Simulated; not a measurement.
**Band-structure calculation of RbH$_{2}$N (part 2 of 2)**

RbH$_{2}$N (C2/c, 8 atoms in the cell); DFT, r2SCAN+rVV10, plane waves, PAW, no spin polarisation; cutoff 500 eV, 8×8×8 k-mesh, Fermi–Dirac smearing of 0.03 eV. The structure was built on a prototype by a generator; it need not be a known phase. The geometry comes from this level: r2scan-rvv10.

Geometry of the input (Å; fractional positions):
```
6.5417  -2.2389  -0.7712
6.5417  2.2389  -0.7712
-4.6909  0.0000  4.7601
Rb -0.0000  0.5000  0.5000
Rb 0.5000  0.0000  -0.0000
H  -0.1569  0.1948  0.6616
H  0.8052  1.1569  0.8384
H  0.1948  -0.1569  0.1616
H  1.1569  0.8052  0.3384
N  0.3180  0.6820  0.2500
N  0.6820  0.3180  0.7500
```

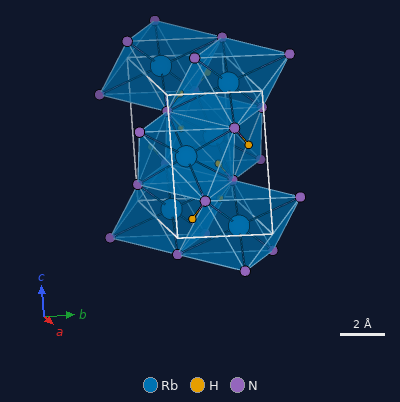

**Figure 1.** The structure (polyhedral view of the cell 2 times as large as that of the calculation, set on its symmetry axes, seen slightly off an axis; polyhedra are completed across the faces of the cell).

What the program printed, continued
```
--- Per-component energies (eV) ---
  E_band       = -238.372458
  E_kinetic    = 706.067190
  E_local      = -1701.758178  (includes V_loc(G=0)·N_el)
  E_nonlocal   = 441.691739
  E_hartree    = 463.625354
  E_xc         = -402.816616
  E_vxc        = -525.203310  (∫ρ·V_xc dr)
  E_paw        = -5529.360628  (= ΣΔE_a)
  E_vpaw       = -116.889435  (= ΣTr[D̂ρ^β])
  E_aug_tail   = -0.001167  (compensation charges beyond the density's cutoff)
  E_vtau       = 30.468766  (kinetic-family band-sum trace: ∫τ·v_τ [+ j·A + Jᵃ·Aᵃ] dr)
  E_ewald      = -1365.793767
  E_core_change = -0.352984  (= ΣΔE_core)
  E_smearing   = -0.000000  (= −TS)
  E_closure    = 0.000000  (closes the sum)
  Σ components = -7388.699058   (vs F -7388.699058, Δ=0.00e0)
--- Forces (eV/Å), atoms counted from 1 ---
  atom   1  Rb     0.00000000     0.00000000    -0.00000000
  atom   2  Rb     0.00000000     0.00000000     0.00000000
  atom   3  H     -0.00048004    -0.00484333    -0.00027258
  atom   4  H      0.00048004    -0.00484333     0.00027258
  atom   5  H     -0.00048004     0.00484333    -0.00027258
  atom   6  H      0.00048004     0.00484333     0.00027258
  atom   7  N      0.00000000    -0.00770046     0.00000000
  atom   8  N      0.00000000     0.00770046     0.00000000
  max |Σ_I F_I| component: 5.42e-20 eV/Å
--- Stress (GPa, compression-positive) ---
       -0.008396       0.000000      -0.009746
        0.000000       0.009898       0.000000
       -0.009747       0.000000       0.034167
  P = ⅓ Tr σ = 0.0119 GPa (0.119 kbar)
--- Band table (eV; the first three rows and the last of 150) ---
  k-point 0: bands = ["-24.1068", "-24.0433", "-12.7099", "-12.6001", "-7.8496", "-7.7739", "-7.6929", "-7.5227", "-7.4162", "-7.4141", "-3.6309", "-2.7181", "0.3989", "1.1053", "2.2791", "2.9523", "5.1931", "7.9552", "8.1066", "9.0247", "9.4813", "10.8017"]
  k-point 1: bands = ["-24.1032", "-24.0447", "-12.7194", "-12.6025", "-7.8701", "-7.7691", "-7.7108", "-7.5063", "-7.4302", "-7.4276", "-3.5319", "-2.7639", "0.4381", "1.0804", "2.3404", "2.7658", "5.5240", "7.9978", "8.1845", "9.1504", "9.4232", "10.8167"]
  k-point 2: bands = ["-24.0937", "-24.0492", "-12.7346", "-12.6167", "-7.9047", "-7.7634", "-7.7340", "-7.4930", "-7.4689", "-7.4506", "-3.3109", "-2.8582", "0.5411", "1.0141", "2.4524", "2.4789", "6.2509", "8.0681", "8.3163", "9.2317", "9.6207", "10.5974"]
  k-point 149: bands = ["-24.0752", "-24.0752", "-12.6585", "-12.6585", "-7.7309", "-7.7309", "-7.6464", "-7.6464", "-7.4556", "-7.4556", "-3.2081", "-3.2081", "0.7264", "0.7264", "2.6002", "2.6002", "6.8027", "6.8027", "8.9773", "8.9773", "9.2752", "9.2752"]
```

File bands.tsv
```
# k_distance	band_0	band_1	band_2	band_3	band_4	band_5	band_6	band_7	band_8	band_9	band_10	band_11	band_12	band_13	band_14	band_15	band_16	band_17	band_18	band_19	band_20	band_21
# fermi_ev = 4.090800
# lock_threshold_ev = 1e-6
# [0, 0, 0] at k_distance = 0.000000
# [0.323899006, -0.323899006, 0] at k_distance = 0.908963
# [0.676100994, 0.323899006, 0] at k_distance = 1.777304
# [0.5, 0.5, 0] at k_distance = 2.271499
# [0, 0, 0.5] at k_distance = 2.773458
# [0.2102037523, -0.2102037523, 0.5] at k_distance = 3.363356
# [-0.2102037523, -0.7897962477, 0.5] at k_distance = 4.158261
# [-0.5, -0.5, 0.5] at k_distance = 4.971521
# [0, -0.5, 0.5] at k_distance = 5.770087
# levels_relative_to = fermi_ev
# free_energy_ev = -7388.699058
# largest_residual_norms_ev = 6.351e-4 7.348e-4 1.343e-3 1.555e-3 1.773e-3 1.662e-3 1.695e-3 1.630e-3 1.658e-3 1.837e-3 2.860e-3 2.737e-3 1.781e-3 2.452e-3 1.791e-3 2.453e-3 1.199e-3 1.837e-3 1.794e-3 2.313e-3 1.610e-3 2.719e-3
0.000000	-28.197602	-28.134090	-16.800709	-16.690940	-11.940391	-11.864654	-11.783695	-11.613459	-11.506968	-11.504920	-7.721746	-6.808923	-3.691890	-2.985476	-1.811694	-1.138451	1.102297	3.864406	4.015821	4.933892	5.390482	6.710944
0.908963	-28.161762	-28.145665	-16.808593	-16.733282	-11.997462	-11.914931	-11.890478	-11.659009	-11.601743	-11.600609	-7.232054	-6.987680	-3.810200	-3.201276	-1.725431	-1.364456	3.715485	4.183455	4.234087	4.927748	5.518640	6.502367
1.777304	-28.161762	-28.145665	-16.808593	-16.733282	-11.997462	-11.914931	-11.890478	-11.659009	-11.601743	-11.600609	-7.232053	-6.987680	-3.810200	-3.201276	-1.725431	-1.364456	3.715485	4.183455	4.234087	4.927748	5.518640	6.502367
2.271499	-28.180883	-28.136084	-16.919682	-16.652273	-12.145178	-11.896599	-11.846432	-11.555917	-11.521518	-11.503463	-7.221614	-6.924690	-3.297477	-3.277259	-2.217881	-1.177687	3.215657	3.439314	4.175227	4.594011	5.755107	6.400484
2.773458	-28.158597	-28.158597	-16.789125	-16.789125	-11.876250	-11.876250	-11.806242	-11.806242	-11.565026	-11.565026	-7.080269	-7.080269	-3.284668	-3.284668	-1.700123	-1.700123	3.796689	3.796689	4.367869	4.367869	6.314268	6.314268
3.363356	-28.153235	-28.153235	-16.766039	-16.766039	-12.017211	-12.017211	-11.772470	-11.772470	-11.547768	-11.547768	-7.135241	-7.135241	-3.522689	-3.522689	-1.494190	-1.494190	3.333119	3.333119	4.798830	4.798830	6.233977	6.233977
4.158261	-28.153235	-28.153235	-16.766039	-16.766039	-12.017211	-12.017211	-11.772470	-11.772470	-11.547768	-11.547768	-7.135241	-7.135241	-3.522689	-3.522689	-1.494190	-1.494190	3.333119	3.333119	4.798830	4.798830	6.233977	6.233977
4.971521	-28.165956	-28.165956	-16.749286	-16.749286	-11.821692	-11.821692	-11.737245	-11.737245	-11.546441	-11.546441	-7.298907	-7.298907	-3.364384	-3.364384	-1.490627	-1.490627	2.711863	2.711863	4.886526	4.886526	5.184353	5.184353
5.770087	-28.157234	-28.149990	-16.808960	-16.711655	-12.102781	-11.962579	-11.791871	-11.718017	-11.559154	-11.512095	-7.317926	-7.024083	-3.792617	-3.252648	-1.664444	-1.272900	2.690502	3.899021	4.194170	5.031564	6.333238	6.576896
```

File rho_z.tsv
```
# z_ang	rho[e/angstrom^3]
# format = dft-planar-average/11
# lattice	6.541698374	-2.238945326	-0.771245664
# lattice	6.541698374	2.238945326	-0.771245664
# lattice	-4.690916883	0.000000000	4.760110505
# sites	8
# site	37	0.925390745	1.119472663	1.994432420
# site	37	3.270849187	-1.119472663	-0.385622832
# site	1	-2.855460441	0.787496784	3.119983936
# site	1	8.902481864	0.787496784	2.477690493
# site	1	-0.510001999	-0.787496784	0.739928683
# site	1	11.247940305	-0.787496784	0.097635241
# site	7	5.368969153	0.815048920	0.418781962
# site	7	3.023510712	-0.815048920	2.798837214
0.000000	2.427573e-1
0.148513	2.440140e-1
0.297025	2.473520e-1
0.445538	2.517192e-1
0.594050	2.562009e-1
0.742563	2.607234e-1
0.891075	2.655058e-1
1.039588	2.696585e-1
1.188100	2.712797e-1
1.336613	2.695244e-1
1.485125	2.660028e-1
1.633638	2.636954e-1
1.782151	2.645252e-1
1.930663	2.678026e-1
2.079176	2.707803e-1
2.227688	2.708905e-1
2.376201	2.677753e-1
2.524713	2.631000e-1
2.673226	2.584328e-1
2.821738	2.539719e-1
2.970251	2.494789e-1
3.118764	2.454805e-1
3.267276	2.430786e-1
3.415789	2.430786e-1
3.564301	2.454805e-1
3.712814	2.494789e-1
3.861326	2.539719e-1
4.009839	2.584328e-1
4.158351	2.631000e-1
4.306864	2.677753e-1
4.455376	2.708905e-1
4.603889	2.707803e-1
4.752402	2.678026e-1
4.900914	2.645252e-1
5.049427	2.636954e-1
5.197939	2.660028e-1
5.346452	2.695244e-1
5.494964	2.712797e-1
5.643477	2.696585e-1
5.791989	2.655058e-1
5.940502	2.607234e-1
6.089014	2.562009e-1
6.237527	2.517192e-1
6.386040	2.473520e-1
6.534552	2.440140e-1
```

File v_z.tsv
```
# z_ang	v_es[eV]	v_tot[eV]
# format = dft-planar-average/11
# xc	r2scan
# density_cutoff_ev	2500
# datasets	Rb=:simpson_from_first_knot:soft:shift=0	H=:simpson_from_first_knot:soft	N=:simpson_from_first_knot:soft:shift=0
# lattice	6.541698374	-2.238945326	-0.771245664
# lattice	6.541698374	2.238945326	-0.771245664
# lattice	-4.690916883	0.000000000	4.760110505
# sites	8
# site	37	0.925390745	1.119472663	1.994432420
# site	37	3.270849187	-1.119472663	-0.385622832
# site	1	-2.855460441	0.787496784	3.119983936
# site	1	8.902481864	0.787496784	2.477690493
# site	1	-0.510001999	-0.787496784	0.739928683
# site	1	11.247940305	-0.787496784	0.097635241
# site	7	5.368969153	0.815048920	0.418781962
# site	7	3.023510712	-0.815048920	2.798837214
0.000000	-7.218714e-1	-9.010452e0
0.148513	-5.971348e-1	-8.884931e0
0.297025	-2.294817e-1	-8.527789e0
0.445538	2.848137e-1	-8.073112e0
0.594050	7.843376e-1	-7.664165e0
0.742563	1.197313e0	-7.310932e0
0.891075	1.495994e0	-7.034384e0
1.039588	1.685774e0	-6.781757e0
1.188100	1.815304e0	-6.472401e0
1.336613	1.908719e0	-6.212959e0
1.485125	1.984571e0	-6.075008e0
1.633638	2.039400e0	-6.010262e0
1.782151	2.018267e0	-6.033791e0
1.930663	1.947248e0	-6.132118e0
2.079176	1.865878e0	-6.327102e0
2.227688	1.755684e0	-6.631274e0
2.376201	1.601542e0	-6.913487e0
2.524713	1.362226e0	-7.162492e0
2.673226	1.003335e0	-7.480211e0
2.821738	5.433761e-1	-7.860674e0
2.970251	2.028333e-2	-8.300366e0
3.118764	-4.409948e-1	-8.730364e0
3.267276	-6.908708e-1	-8.979159e0
3.415789	-6.908708e-1	-8.979159e0
3.564301	-4.409948e-1	-8.730364e0
3.712814	2.028333e-2	-8.300366e0
3.861326	5.433761e-1	-7.860674e0
4.009839	1.003335e0	-7.480211e0
4.158351	1.362226e0	-7.162492e0
4.306864	1.601542e0	-6.913487e0
4.455376	1.755684e0	-6.631274e0
4.603889	1.865878e0	-6.327102e0
4.752402	1.947248e0	-6.132118e0
4.900914	2.018267e0	-6.033791e0
5.049427	2.039400e0	-6.010262e0
5.197939	1.984571e0	-6.075008e0
5.346452	1.908719e0	-6.212959e0
5.494964	1.815304e0	-6.472401e0
5.643477	1.685774e0	-6.781757e0
5.791989	1.495994e0	-7.034384e0
5.940502	1.197313e0	-7.310932e0
6.089014	7.843376e-1	-7.664165e0
6.237527	2.848137e-1	-8.073112e0
6.386040	-2.294817e-1	-8.527789e0
6.534552	-5.971348e-1	-8.884931e0
```

Key numbers

| quantity | value |
| --- | --- |
| outcome | converged |
| space group (tolerance 0.01 Å) | C2/c (15) |
| electrons treated | 32 |
| free energy | −7388.6991 eV |
| Fermi energy | 4.091 eV |
| gap on the k-point mesh | 2.24 eV |
| pressure | 0.01 GPa |
| largest force (length of the vector) | 0.008 eV/Å |
| hardware | 4 threads of Intel Xeon (Granite Rapids), 32 GiB of memory available, shared host |
| wall time | 12 s (CPU time 45 s) |
| peak memory | 1.2 GiB |
